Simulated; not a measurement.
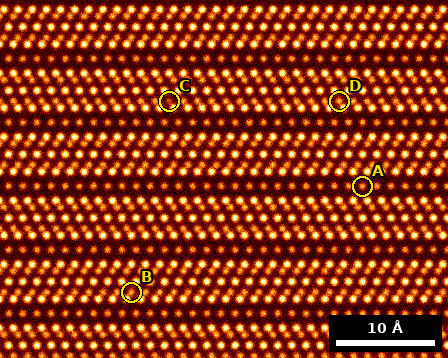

Dark-field STEM-like image of SnIr (P6_3/mmc, No. 194) along [310]. The image is simulated as a sum over atoms of Z^1.7, blurred by a 0.54 Å probe (no channelling). The probe carries 25 % of its weight in a tail 2.5 times as wide. The display is stretched by a gamma of 0.65; percentages refer to the linear signal. Shot noise was added.

The sample is 2 repeats (23.5 Å) thick. One point defect was put into the perfect crystal, without relaxing the atoms around it. Brightness is counted from the darkest point of the image. Host structure: the geometry relaxed with the program, DFT PBE, scalar-relativistic, plane waves, PAW; the starting structure was generated, so it need not be a known form of this composition.

Q: Which ringed column holds the defect, and does it scatter more or less than its equals?

C; it scatters less. The column holds 2 atoms (Sn) through the sample, and one Sn atom is missing, so its peak drops to about 50 % of that of its equals.

Time and hardware: the PBE cell relaxation behind this (12 atoms in its input) took 11 min of wall time on one thread of Intel Xeon 6975P-C (Granite Rapids), with a peak memory of 1 GiB. The host was shared, so the time is rough. The program was a development build.
